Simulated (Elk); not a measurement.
**Density-of-states calculation of Ni (part 2 of 2)**

Ni (Fm-3m, 4 atoms in the cell); DFT, PBE, all-electron APW+lo, core hole, Dirac cores, scalar-relativistic bands, spin-polarised (Elk 11.2.3 (patched build)); R·Gmax 7, 7×7×7 k-mesh, collinear spins. The structure was built on a prototype by a generator; it need not be a known phase. It belongs to a series of runs on one base structure; here: hole of 1 electron in 2p1/2 of atom 1 (Ni).

Geometry of the input (Å; fractional positions):
```
3.5194  0.0000  0.0000
0.0000  3.5194  0.0000
0.0000  0.0000  3.5194
Ni 0.0000  0.0000  0.0000
Ni 0.5000  0.5000  0.0000
Ni 0.5000  0.0000  0.5000
Ni 0.0000  0.5000  0.5000
```

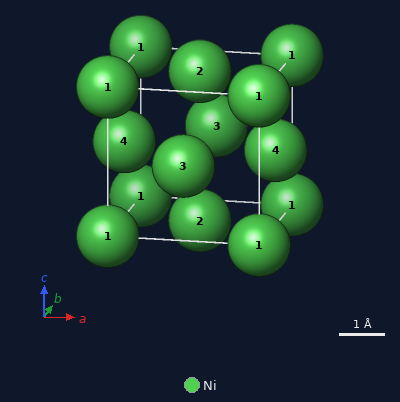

*The input geometry (spheres-only view of the cell of the calculation, seen slightly off an axis; atoms are numbered from 1 in the order of the input).*

### INFO.OUT, continued
```
Charges :
 core                        :    47.00000000
 valence                     :    65.00000000
 interstitial                :    4.118879827
 muffin-tins (core leakage)
  species : 1 (Ni_h1)
   atom 1                    :    26.99777185     (  0.5689348267E-03)
  species : 2 (Ni)
   atom 1                    :    26.96111611     (  0.6859022172E-03)
   atom 2                    :    26.96111611     (  0.6859022172E-03)
   atom 3                    :    26.96111611     (  0.6859022172E-03)
 total in muffin-tins        :    107.8811202
 total calculated charge     :    111.9966873
 total charge                :    112.0000000
 error                       :   0.3312655347E-02

Moments :
 interstitial                :   0.6926454546E-01
 muffin-tins
  species : 1 (Ni_h1)
   atom 1                    :   0.5485146172E-02
  species : 2 (Ni)
   atom 1                    :  -0.4329301179
   atom 2                    :  -0.4329301179
   atom 3                    :  -0.4329301179
 total in muffin-tins        :   -1.293305208
 total moment                :   -1.224040662

RMS change in Kohn-Sham potential (target) :   0.1501026361E-06 (  0.1000000000E-05)
Absolute change in total energy (target)   :   0.6041201232E-05 (  0.1000000000E-04)

Convergence targets achieved

┌──────────────────┐
│ Loop number : 28 │
└──────────────────┘

Energies :
 Fermi                       :     0.28751090066635
 sum of occupied eigenvalues :     -3478.6291927778
 electron kinetic            :      6147.3367848112
 core electron kinetic       :      5489.2004795470
 Coulomb                     :     -11946.012926033
 Coulomb potential           :     -9297.7338950782
 nuclear-nuclear             :     -1080.9473344229
 electron-nuclear            :     -12474.758428510
 Hartree                     :      1609.6928368991
 Madelung                    :     -7297.1459784944
 xc potential                :     -328.21729485330
 xc effective B-field        :    -0.14787022855639E-01
 external B-field            :      0.0000000000000
 exchange                    :     -247.31020800534
 correlation                 :     -5.3688609005885
 electron entropic           :    -0.37659373188701E-02
 total energy                :     -6051.3589760655
 (external B-field energy excluded from total)

Charges :
 core                        :    47.00000000
 valence                     :    65.00000000
 interstitial                :    4.118880024
 muffin-tins (core leakage)
  species : 1 (Ni_h1)
   atom 1                    :    26.99777174     (  0.5689348590E-03)
  species : 2 (Ni)
   atom 1                    :    26.96111608     (  0.6859021996E-03)
   atom 2                    :    26.96111608     (  0.6859021996E-03)
   atom 3                    :    26.96111608     (  0.6859021996E-03)
 total in muffin-tins        :    107.8811200
 total calculated charge     :    111.9966873
 total charge                :    112.0000000
 error                       :   0.3312655976E-02

Moments :
 interstitial                :   0.6926682224E-01
 muffin-tins
  species : 1 (Ni_h1)
   atom 1                    :   0.5484218723E-02
  species : 2 (Ni)
   atom 1                    :  -0.4329420136
   atom 2                    :  -0.4329420136
   atom 3                    :  -0.4329420136
 total in muffin-tins        :   -1.293341822
 total moment                :   -1.224075000

┌──────────────────────────────┐
│ Self-consistent loop stopped │
└──────────────────────────────┘

Warning : core states of species 1 leak from the muffin-tin :   0.5689348590E-03

Warning : core states of species 2 leak from the muffin-tin :   0.6859021996E-03

Wrote STATE.OUT
```

### File EVALCORE.OUT
```
Species :    1 (Ni_h1), atom :    1
 n =  1, l =  0, k =  1 :   -303.9736503
 n =  2, l =  0, k =  1 :   -36.81072877
 n =  2, l =  1, k =  1 :   -32.46134663
 n =  2, l =  1, k =  2 :   -31.79526639
 n =  3, l =  0, k =  1 :   -3.600275457

Species :    2 (Ni), atom :    1
 n =  1, l =  0, k =  1 :   -301.1434670
 n =  2, l =  0, k =  1 :   -35.48370464
 n =  2, l =  1, k =  1 :   -30.87614440
 n =  2, l =  1, k =  2 :   -30.23353880
 n =  3, l =  0, k =  1 :   -3.495938911

Species :    2 (Ni), atom :    2
 n =  1, l =  0, k =  1 :   -301.1434670
 n =  2, l =  0, k =  1 :   -35.48370464
 n =  2, l =  1, k =  1 :   -30.87614440
 n =  2, l =  1, k =  2 :   -30.23353880
 n =  3, l =  0, k =  1 :   -3.495938911

Species :    2 (Ni), atom :    3
 n =  1, l =  0, k =  1 :   -301.1434670
 n =  2, l =  0, k =  1 :   -35.48370464
 n =  2, l =  1, k =  1 :   -30.87614440
 n =  2, l =  1, k =  2 :   -30.23353880
 n =  3, l =  0, k =  1 :   -3.495938911
```

### File LINENGY.OUT
```
Species : 1 (Ni_h1), atom : 1
 APW functions :
  l = 0, energy derivative = 0 :   0.1500000000
  l = 1, energy derivative = 0 :   0.1500000000
  l = 2, energy derivative = 0 :   0.1500000000
  l = 3, energy derivative = 0 :   0.1500000000
  l = 4, energy derivative = 0 :   0.1500000000
  l = 5, energy derivative = 0 :   0.1500000000
  l = 6, energy derivative = 0 :   0.1500000000
  l = 7, energy derivative = 0 :   0.1500000000
  l = 8, energy derivative = 0 :   0.1500000000
 local-orbital functions :
  l.o. = 1, l = 0, energy derivative = 0 :   0.1500000000
  l.o. = 1, l = 0, energy derivative = 1 :   0.1500000000
  l.o. = 2, l = 1, energy derivative = 0 :   0.1500000000
  l.o. = 2, l = 1, energy derivative = 1 :   0.1500000000
  l.o. = 3, l = 2, energy derivative = 0 :   0.1500000000
  l.o. = 3, l = 2, energy derivative = 1 :   0.1500000000
  l.o. = 4, l = 1, energy derivative = 0 :   0.1500000000
  l.o. = 4, l = 1, energy derivative = 0 :   -2.147514819
  l.o. = 5, l = 2, energy derivative = 0 :   0.1500000000
  l.o. = 5, l = 2, energy derivative = 0 :   0.2007072574
  l.o. = 6, l = 2, energy derivative = 0 :   0.1500000000
  l.o. = 6, l = 2, energy derivative = 1 :   0.1500000000
  l.o. = 6, l = 2, energy derivative = 2 :   0.1500000000

Species : 2 (Ni), atom : 1
 APW functions :
  l = 0, energy derivative = 0 :   0.1500000000
  l = 1, energy derivative = 0 :   0.1500000000
  l = 2, energy derivative = 0 :   0.1500000000
  l = 3, energy derivative = 0 :   0.1500000000
  l = 4, energy derivative = 0 :   0.1500000000
  l = 5, energy derivative = 0 :   0.1500000000
  l = 6, energy derivative = 0 :   0.1500000000
  l = 7, energy derivative = 0 :   0.1500000000
  l = 8, energy derivative = 0 :   0.1500000000
 local-orbital functions :
  l.o. = 1, l = 0, energy derivative = 0 :   0.1500000000
  l.o. = 1, l = 0, energy derivative = 1 :   0.1500000000
  l.o. = 2, l = 1, energy derivative = 0 :   0.1500000000
  l.o. = 2, l = 1, energy derivative = 1 :   0.1500000000
  l.o. = 3, l = 2, energy derivative = 0 :   0.1500000000
  l.o. = 3, l = 2, energy derivative = 1 :   0.1500000000
  l.o. = 4, l = 1, energy derivative = 0 :   0.1500000000
  l.o. = 4, l = 1, energy derivative = 0 :   -2.040538964
  l.o. = 5, l = 2, energy derivative = 0 :   0.1500000000
  l.o. = 5, l = 2, energy derivative = 0 :   0.2605422921
  l.o. = 6, l = 2, energy derivative = 0 :   0.1500000000
  l.o. = 6, l = 2, energy derivative = 1 :   0.1500000000
  l.o. = 6, l = 2, energy derivative = 2 :   0.1500000000

Species : 2 (Ni), atom : 2
 APW functions :
  l = 0, energy derivative = 0 :   0.1500000000
  l = 1, energy derivative = 0 :   0.1500000000
  l = 2, energy derivative = 0 :   0.1500000000
  l = 3, energy derivative = 0 :   0.1500000000
  l = 4, energy derivative = 0 :   0.1500000000
  l = 5, energy derivative = 0 :   0.1500000000
  l = 6, energy derivative = 0 :   0.1500000000
  l = 7, energy derivative = 0 :   0.1500000000
  l = 8, energy derivative = 0 :   0.1500000000
 local-orbital functions :
  l.o. = 1, l = 0, energy derivative = 0 :   0.1500000000
  l.o. = 1, l = 0, energy derivative = 1 :   0.1500000000
  l.o. = 2, l = 1, energy derivative = 0 :   0.1500000000
  l.o. = 2, l = 1, energy derivative = 1 :   0.1500000000
  l.o. = 3, l = 2, energy derivative = 0 :   0.1500000000
  l.o. = 3, l = 2, energy derivative = 1 :   0.1500000000
  l.o. = 4, l = 1, energy derivative = 0 :   0.1500000000
  l.o. = 4, l = 1, energy derivative = 0 :   -2.040538964
  l.o. = 5, l = 2, energy derivative = 0 :   0.1500000000
  l.o. = 5, l = 2, energy derivative = 0 :   0.2605422921
  l.o. = 6, l = 2, energy derivative = 0 :   0.1500000000
  l.o. = 6, l = 2, energy derivative = 1 :   0.1500000000
  l.o. = 6, l = 2, energy derivative = 2 :   0.1500000000

Species : 2 (Ni), atom : 3
 APW functions :
  l = 0, energy derivative = 0 :   0.1500000000
  l = 1, energy derivative = 0 :   0.1500000000
  l = 2, energy derivative = 0 :   0.1500000000
  l = 3, energy derivative = 0 :   0.1500000000
  l = 4, energy derivative = 0 :   0.1500000000
  l = 5, energy derivative = 0 :   0.1500000000
  l = 6, energy derivative = 0 :   0.1500000000
  l = 7, energy derivative = 0 :   0.1500000000
  l = 8, energy derivative = 0 :   0.1500000000
 local-orbital functions :
  l.o. = 1, l = 0, energy derivative = 0 :   0.1500000000
  l.o. = 1, l = 0, energy derivative = 1 :   0.1500000000
  l.o. = 2, l = 1, energy derivative = 0 :   0.1500000000
  l.o. = 2, l = 1, energy derivative = 1 :   0.1500000000
  l.o. = 3, l = 2, energy derivative = 0 :   0.1500000000
  l.o. = 3, l = 2, energy derivative = 1 :   0.1500000000
  l.o. = 4, l = 1, energy derivative = 0 :   0.1500000000
  l.o. = 4, l = 1, energy derivative = 0 :   -2.040538964
  l.o. = 5, l = 2, energy derivative = 0 :   0.1500000000
  l.o. = 5, l = 2, energy derivative = 0 :   0.2605422921
  l.o. = 6, l = 2, energy derivative = 0 :   0.1500000000
  l.o. = 6, l = 2, energy derivative = 1 :   0.1500000000
  l.o. = 6, l = 2, energy derivative = 2 :   0.1500000000
```

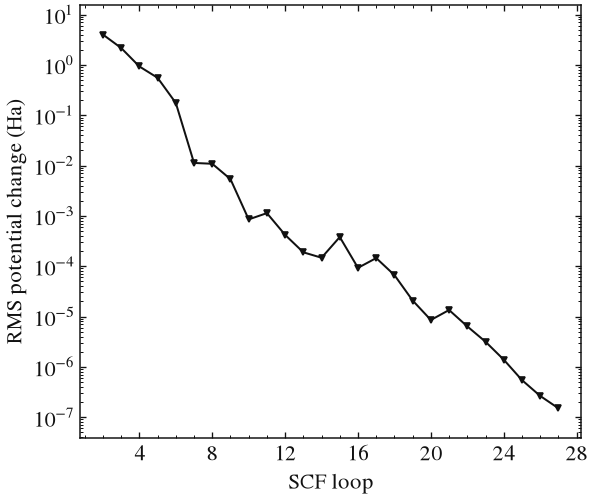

*Convergence of the self-consistent field: RMS potential change against the SCF loop.*

The residual comes down, with one marked jump up, by a factor of about 2.5, at step 15.

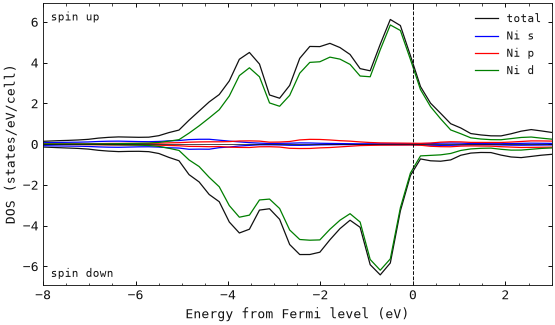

*Density of states (resolved by atom and angular momentum inside the muffin-tin spheres), with energies from the Fermi level.*

### Key numbers

| quantity | value |
| --- | --- |
| outcome | converged |
| space group (tolerance 0.01 Å) | Fm-3m (225) |
| total energy | −6051.358976 hartree |
| Fermi energy | 0.287511 hartree |
| hardware | 1 thread of Arm Neoverse V1, 24 GiB of memory available, shared host |
| wall time | 3.2 min |
| peak memory | 0.12 GiB |

The electronic state found may not be the lowest one. The program warns: core states of species 1 leak from the muffin-tin; core states of species 2 leak from the muffin-tin.
